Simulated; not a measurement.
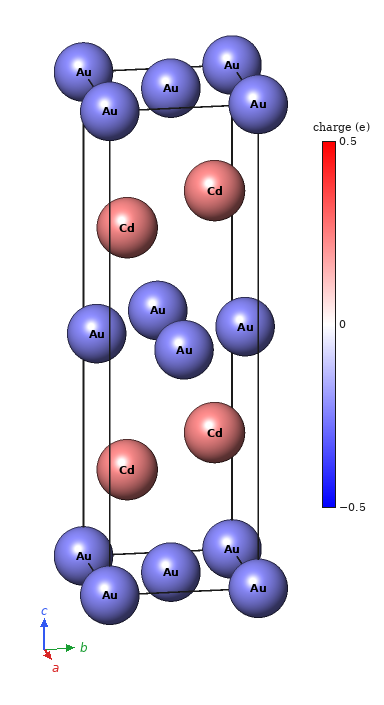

Spheres-only model, viewed slightly off an axis. The frame is the simulation cell; atoms at its boundary are shown with their periodic copies. The atoms of this CdAu cell are coloured by their Bader charge.

All computed values are from the program, DFT, PAW plane waves, PBE. Settings: a basis cut at 420 eV, k-point mesh 9×9×3, Fermi-Dirac smearing of 0.1 eV, no spin polarisation.

Question: What do the colours say about charge transfer?

Answer: Most positive: Cd; most negative: Au. Charges: about Cd +0.2 e; Au -0.2 e. Little charge moves, as in a metallic or covalent solid.

The cell started as a generated cell, made by putting these elements into a known structure type (the compound may or may not exist in this form). This is the structure after a relaxation with the program, DFT, PAW plane waves, PBE.

The run behind this (8 atoms in its input) needed 2.1 min of wall time on 2 threads of Arm Neoverse V2. The host was shared, so the time is rough. The program was a development build.
